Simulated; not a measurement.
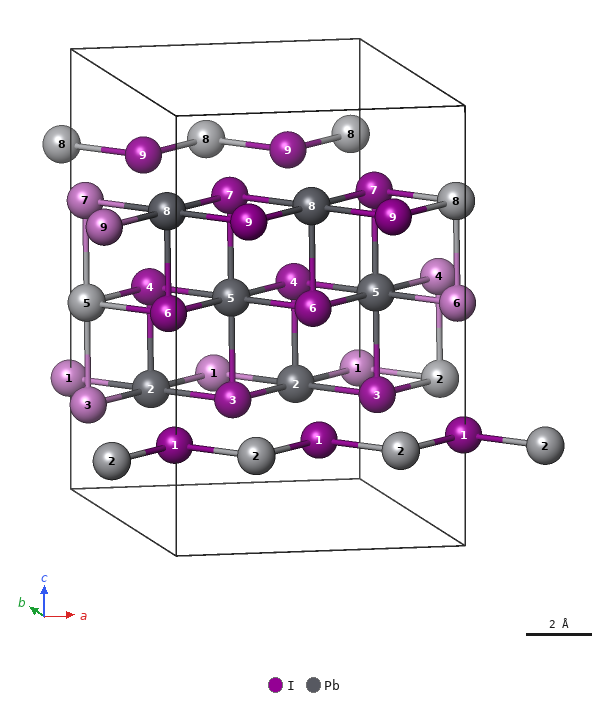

The structure (ball-and-stick view of the 2 × 1 repeat of the cell, with the vacuum cut short, seen slightly off an axis; neighbours outside the cell are drawn fainter; atoms are numbered from 1 in the order of the input).

**Single-point calculation, with input and output: PbI₂**

PbI₂ (slab, 9 atoms in the cell), computed with DFT, PBE, dispersion d3bj, plane waves, PAW, no spin polarisation.

Figures and captions count atoms from 1; the log counts them from 0 in places.

## What the program printed
```
Warning: crystal.symmetry: narrowed to the stabiliser of the k-point mesh — unitary ops 2 → 1; excluded 1 operation that carries a point of the 4×3×1 mesh (shift [0, 0, 0]) off the mesh (the run samples exactly the mesh kpoints.mp_grid names, as under crystal.symmetry.detect: false, and its converged state has the mesh's symmetry, not the crystal's; ε∞, the Born charges and the force constants of a linear response (`dielectric:` by the response, `phonons.method: dfpt`) are averaged over those of the crystal's operations that the state keeps within a tolerance, where `mesh_tensors`, `unaveraged_element` or `gamma_mean_max_change_ev_ang2` stands beside them; a row that `dielectric.field_direction` solves alone is averaged likewise, with nothing beside; a Γ-centred mesh of equal divisions is mapped onto itself by every operation and keeps the whole group, as does a half-shifted one under kpoints.further_shifts: images)
Engine: dft, aarch64-unknown-linux-gnu
Pseudopotentials: kind: paw
Pseudopotential: I, paw, valence charge 17, recommended cutoff 420 eV (normal), I.paw
Pseudopotential: Pb, paw, valence charge 14, recommended cutoff 420 eV (normal), Pb.paw
Functional definition: PBE
  parameter kappa = 0.804
  parameter beta = 0.06672455060314922
  exchange = pbe_x(kappa = kappa, mu = beta*pi^2/3)
  correlation = pbe_c(beta = beta)
Crystal: 9 atoms, lattice volume = 813.565 Å³
Basis set: ecut = 700 eV, 34135 PW (Γ), exchange–correlation on 80×144×400 points (8 copies of the dense FFT grid, shifted against one another)
Bands: 87, of which v1, the nominal top of the filled ones, is band 72 counted from 1 (71 counted from 0)
Symmetry: 1 space group operations
k-points: 7 of 12 (time reversal used)
Non-local potential: I, projectors of the file, l = 0: 2, l = 1: 2, l = 2: 2, l = 3: 2
Non-local potential: Pb, projectors of the file, l = 0: 2, l = 1: 2, l = 2: 2, l = 3: 2
PAW form: soft (Blöchl's): semilocal exchange-correlation on the pseudo side does not see the compensation charge
PAW one-centre angular grid: I, 590 points (default); XC on 64 Gauss nodes
PAW one-centre angular grid: Pb, 590 points (default); XC on 64 Gauss nodes
Initial density: superposition of atomic densities (neutral atoms: chi_scale 0, normalization atom), corrected by the library's trained network
Initial wavefunctions: pseudopotential atomic-orbital guess
Functional: x = pbe(κ = 0.804, μ = 0.2195149727645171), c = pbe(β = 0.06672455060314922)
SCF iter   1: F=—  HF=-80804.082678 eV  |F-HF|=—  |Δ(HF+E_count)|=         —  Δρ=5.97e-4  dr2=5.19e-3  ethr=1.77e-3  p=0.000 e·Å  D=4.18e-13 V/Å  ΔV_dip=-0.00 eV  dr2_dipole=3.48e-8  V_vac-E_F(+/−)=4.56/4.56 eV  ⟨swp⟩=11.4  Hψ=3156  notcnv=0  defer=5
efield: sawtooth ramp at fractional position 0.9800 (placed from the atoms, in the widest stretch of the axis that holds none; the zero of the levels goes with the place), width 0.0400; the density the first Hamiltonian is built on has a dipole p = 0.000 e·Å; the dipole correction subtracts the counter field D = 4.18e-13 V/Å, which shifts the + side's vacuum level by -0.00 eV against the − side's; the planar-averaged density in the ramp window peaks in size at 2.2e-6 e/Å³
preconditioner: auto → Resta (q_TF=auto, 2.044 Å⁻¹)  ε∞=1.8  [insulator: Δε(μ)=2.269 eV  Ē_g=13.052 eV  σ=0.050 eV  W_gap=1.00  n_scr=130 (ndim 8)  ℏωp=11.9 eV  f_vac=0.529  D(μ)=0.00/eV (n_scr^D=0)  ε∞_Penn≈1.8  vacuum switching on, ρ_ref=1.2e-2 e/Å³]
SCF iter   2: F=—  HF=-80804.086620 eV  |F-HF|=—  |Δ(HF+E_count)|=   3.94e-3  Δρ=4.09e-4  dr2=2.77e-3  ethr=3.60e-6  p=0.000 e·Å  D=3.56e-5 V/Å  ΔV_dip=-0.00 eV  dr2_dipole=1.47e-7  V_vac-E_F(+/−)=4.53/4.53 eV  ⟨swp⟩=3.0  Hψ=1339  notcnv=0  defer=40
SCF iter   3: F=—  HF=-80804.086551 eV  |F-HF|=—  |Δ(HF+E_count)|=   6.97e-5  Δρ=2.21e-4  dr2=3.34e-4  ethr=1.92e-6  p=-0.000 e·Å  D=-1.68e-5 V/Å  ΔV_dip=0.00 eV  dr2_dipole=3.39e-8  V_vac-E_F(+/−)=4.53/4.53 eV  ⟨swp⟩=2.3  Hψ=800  notcnv=0  defer=40
SCF iter   4: F=—  HF=-80804.087002 eV  |F-HF|=—  |Δ(HF+E_count)|=   4.52e-4  Δρ=6.29e-5  dr2=3.57e-5  ethr=2.32e-7  p=0.000 e·Å  D=5.97e-5 V/Å  ΔV_dip=-0.00 eV  dr2_dipole=4.01e-7  V_vac-E_F(+/−)=4.52/4.53 eV  ⟨swp⟩=2.0  Hψ=1071  notcnv=0  defer=40
SCF iter   5: F=—  HF=-80804.086940 eV  |F-HF|=—  |Δ(HF+E_count)|=   6.17e-5  Δρ=2.48e-5  dr2=1.11e-5  ethr=2.48e-8  p=-0.000 e·Å  D=-1.03e-4 V/Å  ΔV_dip=0.00 eV  dr2_dipole=1.20e-6  V_vac-E_F(+/−)=4.52/4.52 eV  ⟨swp⟩=2.0  Hψ=854  notcnv=0  defer=40
SCF iter   6: F=—  HF=-80804.086944 eV  |F-HF|=—  |Δ(HF+E_count)|=   3.39e-6  Δρ=1.32e-5  dr2=7.97e-6  ethr=7.68e-9  p=0.001 e·Å  D=1.81e-4 V/Å  ΔV_dip=-0.00 eV  dr2_dipole=3.70e-6  V_vac-E_F(+/−)=4.52/4.52 eV  ⟨swp⟩=2.3  Hψ=909  notcnv=0  defer=40
SCF iter   7: F=—  HF=-80804.086942 eV  |F-HF|=—  |Δ(HF+E_count)|=   1.46e-6  Δρ=5.23e-6  dr2=3.84e-7  ethr=5.54e-9  p=-0.000 e·Å  D=-2.89e-5 V/Å  ΔV_dip=0.00 eV  dr2_dipole=9.42e-8  V_vac-E_F(+/−)=4.52/4.52 eV  ⟨swp⟩=2.0  Hψ=690  notcnv=0  defer=40
SCF iter   8: F=-80804.086943 eV  HF=-80804.086943 eV  |F-HF|=1.27e-8  |Δ(HF+E_count)|=   1.95e-7  Δρ=1.65e-6  dr2=6.01e-8  ethr=6.94e-11  p=0.000 e·Å  D=2.37e-6 V/Å  ΔV_dip=-0.00 eV  dr2_dipole=4.94e-10  V_vac-E_F(+/−)=4.52/4.52 eV  ⟨swp⟩=16.3  Hψ=3253  notcnv=0
SCF 1 converged in 8 iterations: F = -80804.086943 eV  dr2 = 6.01e-8
  greatest PAW one-centre occupation: 0.999 electrons in one spin orbital (limit 2), on the I atom at site 5 (counted from 0), in its partial waves of l = 2
SCF converged after 8 iterations
Free energy (F): -80804.086943 eV
Harris-Foulkes:  -80804.086943 eV  (|F-HF|=1.27e-8)
Internal energy: -80804.086943 eV  (E = F + TS)
E sigma→0 (E₀):  -80804.086943 eV
Fermi energy:    0.447777 eV
Dipole field:    D = -0.000012 V/Å  (p = -0.000056 e·Å, saw-weighted, corrected)
Work function:   Φ+ = 4.5226 eV   Φ− = 4.5223 eV
Levels:          The Fermi level and band energies are counted from a zero that moves with the ramp; work functions are not
--- Per-component energies (eV) ---
  E_band       = -3440.103634
  E_kinetic    = 1988.503434
  E_local      = -75797.164673  (includes V_loc(G=0)·N_el)
  E_nonlocal   = 503.358419
  E_hartree    = 37258.876552
  E_xc         = -1428.898054
  E_vxc        = -1165.318837  (∫ρ·V_xc dr)
  E_paw        = -60104.694843  (= ΣΔE_a)
  E_vpaw       = -3487.216502  (= ΣTr[D̂ρ^β])
  E_aug_tail   = -0.000102  (compensation charges beyond the density's cutoff)
  E_efield     = 0.000000  (sawtooth field / dipole correction)
  E_vefield    = 0.000000  (∫n·V_field dr)
  E_ewald      = 16778.050939
  E_disp       = -2.118616  (pairwise vdW)
  E_smearing   = -0.000000  (= −TS)
  E_closure    = -0.000000  (closes the sum)
  Σ components = -80804.086943   (vs F -80804.086943, Δ=0.00e0)
--- Forces (eV/Å), atoms counted from 1 ---
  atom   1  I      0.00109460    -0.41634820     0.00588428
  atom   2  Pb     0.00006324     0.62270965     0.31884195
  atom   3  I     -0.00109815    -0.13901938     0.06994423
  atom   4  I      0.00050071    -0.02065961    -0.35976202
  atom   5  Pb    -0.00000004    -0.00000290    -0.00002472
  atom   6  I     -0.00050078     0.02066049     0.35979656
  atom   7  I      0.00109824     0.13901916    -0.06991562
  atom   8  Pb    -0.00006323    -0.62270880    -0.31886580
  atom   9  I     -0.00109469     0.41634849    -0.00587525
  max |Σ_I F_I| component: 2.36e-5 eV/Å
--- Band table (eV; the first three rows and the last of 7) ---
  k-point 0: bands = ["-44.7932", "-44.7931", "-44.7861", "-44.7860", "-44.7818", "-44.7818", "-44.7594", "-44.7591", "-44.7578", "-44.7578", "-44.5846", "-44.5845", "-44.5793", "-44.5793", "-44.5770", "-44.5769", "-44.5656", "-44.5656", "-44.5640", "-44.5639", "-43.9994", "-43.9994", "-43.9985", "-43.9985", "-43.9422", "-43.9422", "-43.9331", "-43.9331", "-43.9181", "-43.9181", "-17.0132", "-17.0071", "-16.9756", "-16.9614", "-16.9573", "-16.9560", "-16.9550", "-16.9515", "-16.9473", "-16.9391", "-16.9387", "-16.9015", "-16.9010", "-16.8960", "-16.8958", "-12.8172", "-12.4229", "-12.2441", "-12.1857", "-11.5964", "-11.5961", "-8.0403", "-7.7431", "-7.6828", "-3.6198", "-2.4940", "-2.4840", "-2.4270", "-2.4245", "-2.1354", "-2.0446", "-1.8782", "-1.7968", "-1.6955", "-1.5898", "-1.5569", "-1.4728", "-1.4250", "-1.2882", "-1.2241", "-1.2108", "-0.9423", "1.5836", "2.2856", "2.3094", "2.6008", "2.6757", "2.7939", "3.0704", "3.2015", "3.3307", "4.4237", "4.7221", "5.3023", "5.5130", "5.9552", "6.1604"]
  k-point 1: bands = ["-44.7932", "-44.7931", "-44.7861", "-44.7860", "-44.7818", "-44.7818", "-44.7594", "-44.7591", "-44.7578", "-44.7577", "-44.5846", "-44.5845", "-44.5793", "-44.5793", "-44.5770", "-44.5769", "-44.5656", "-44.5656", "-44.5640", "-44.5639", "-43.9994", "-43.9994", "-43.9985", "-43.9985", "-43.9422", "-43.9422", "-43.9331", "-43.9331", "-43.9181", "-43.9181", "-17.0130", "-17.0071", "-16.9756", "-16.9614", "-16.9573", "-16.9560", "-16.9550", "-16.9515", "-16.9473", "-16.9392", "-16.9386", "-16.9015", "-16.9010", "-16.8960", "-16.8958", "-12.7386", "-12.4734", "-12.2989", "-12.1352", "-11.6469", "-11.6207", "-8.0125", "-7.7027", "-7.5718", "-3.5282", "-2.9851", "-2.8268", "-2.5815", "-2.4009", "-2.3944", "-2.0877", "-1.9267", "-1.8311", "-1.8193", "-1.6056", "-1.3717", "-1.2082", "-1.0960", "-1.0703", "-1.0281", "-0.7482", "-0.6889", "1.6602", "1.9611", "2.1393", "2.2898", "2.4231", "2.6301", "2.9757", "3.0549", "3.2019", "4.7058", "4.7226", "4.9539", "5.3768", "5.4483", "5.6337"]
  k-point 2: bands = ["-44.7932", "-44.7931", "-44.7861", "-44.7860", "-44.7818", "-44.7818", "-44.7594", "-44.7592", "-44.7577", "-44.7577", "-44.5845", "-44.5845", "-44.5793", "-44.5793", "-44.5770", "-44.5769", "-44.5656", "-44.5656", "-44.5639", "-44.5639", "-43.9995", "-43.9994", "-43.9985", "-43.9984", "-43.9422", "-43.9422", "-43.9332", "-43.9331", "-43.9181", "-43.9181", "-17.0039", "-17.0038", "-16.9717", "-16.9708", "-16.9585", "-16.9574", "-16.9561", "-16.9559", "-16.9415", "-16.9407", "-16.9382", "-16.9155", "-16.9139", "-16.8888", "-16.8888", "-12.6289", "-12.3025", "-12.1893", "-12.1254", "-11.5112", "-11.5031", "-8.1063", "-7.8626", "-7.7921", "-3.5390", "-3.3825", "-3.2979", "-2.9772", "-2.8492", "-2.6074", "-2.5295", "-2.3670", "-2.1463", "-1.8607", "-1.6255", "-1.3536", "-1.1707", "-1.1357", "-1.0251", "-0.9839", "-0.7416", "-0.7050", "1.7104", "2.1249", "2.4690", "2.6133", "2.6750", "2.8801", "2.9704", "3.1555", "3.3330", "4.9601", "5.1038", "5.3304", "5.3788", "6.0089", "6.1003"]
  k-point 6: bands = ["-44.7931", "-44.7931", "-44.7861", "-44.7861", "-44.7818", "-44.7818", "-44.7593", "-44.7593", "-44.7576", "-44.7576", "-44.5845", "-44.5845", "-44.5793", "-44.5793", "-44.5770", "-44.5770", "-44.5656", "-44.5656", "-44.5638", "-44.5638", "-43.9995", "-43.9994", "-43.9984", "-43.9984", "-43.9422", "-43.9422", "-43.9332", "-43.9331", "-43.9181", "-43.9180", "-17.0063", "-16.9943", "-16.9772", "-16.9716", "-16.9613", "-16.9604", "-16.9574", "-16.9552", "-16.9421", "-16.9395", "-16.9323", "-16.9300", "-16.9242", "-16.8813", "-16.8812", "-12.3494", "-12.1972", "-12.1308", "-12.1104", "-11.4090", "-11.4086", "-8.1710", "-8.0540", "-8.0427", "-3.8269", "-3.6124", "-3.2649", "-3.0261", "-2.9647", "-2.7717", "-2.7159", "-2.4557", "-2.4387", "-2.1078", "-1.7960", "-1.5679", "-1.5065", "-1.4227", "-1.1624", "-1.1175", "-1.0338", "-1.0096", "1.8929", "2.0121", "2.5904", "2.7342", "3.0677", "3.0897", "3.2394", "3.5578", "3.6756", "4.8405", "5.0832", "5.8009", "5.8356", "6.1154", "6.2788"]
```

This output came from the following input.

## The input
```yaml
crystal:
  lattice:
    - [4.5526101398, 0.0, 0.0]
    - [-2.2763050699, 8.016096081, 0.0]
    - [0.0, 0.0, 22.2930228554]
  atoms:
    - { symbol: I, position: [0.022115669, 0.0442313381, 0.3364281304] }
    - { symbol: Pb, position: [0.3790442935, 0.7580885871, 0.3460136904] }
    - { symbol: I, position: [0.735972918, 0.4719458361, 0.3555992504] }
    - { symbol: I, position: [0.4011599626, 0.8023199251, 0.49041444] }
    - { symbol: Pb, position: [0.7580885871, 0.5161771742, 0.5] }
    - { symbol: I, position: [0.1150172116, 0.2300344232, 0.50958556] }
    - { symbol: I, position: [0.7802042561, 0.5604085122, 0.6444007496] }
    - { symbol: Pb, position: [0.1371328806, 0.2742657612, 0.6539863096] }
    - { symbol: I, position: [0.4940615051, 0.9881230103, 0.6635718696] }
basis:
  ecutwfc: "700 eV"
kpoints:
  mp_grid: { grid: [4, 3, 1] }
hamiltonian:
  xc: pbe
  dispersion: d3bj
scf:
  occupations: { method: gaussian, width: 0.05 }
output:
  forces: true
  eigenvalues: true
efield:
  axis: 3
  dipole_correction: true
  ramp_width: 0.04
```

Launch command:
```bash
dft run input.yaml --threads 2 --pin off --max-ram 5632MiB --backend cpu --events-out ev --progress --plain --runs-dir out
```

## Summary

```json
{"quantity": "outcome", "value": "converged"}
{"quantity": "electrons treated", "value": "144"}
{"quantity": "free energy", "value": "−80804.0869 eV"}
{"quantity": "Fermi energy", "value": "0.448 eV"}
{"quantity": "gap on the k-point mesh", "value": "2.27 eV"}
{"quantity": "largest force (length of the vector)", "value": "0.700 eV/Å"}
{"quantity": "hardware", "value": "2 threads of Arm Neoverse V1, 24 GiB of memory available, shared host"}
{"quantity": "wall time", "value": "75 s (CPU time 2.4 min)"}
{"quantity": "peak memory", "value": "2.3 GiB"}
```

Settings chosen away from the usual ones: basis.ecutwfc set to 700 eV (from 420); kpoints.mp_grid.grid set to [4, 3, 1] (from [6, 4, 1]). These settings are looser than, or depart from, a standard set-up, so the numbers are not reference values for this system. The program warns: the k-point mesh lowers the symmetry that the run can use. Spin–orbit coupling is left out, which matters for Pb.
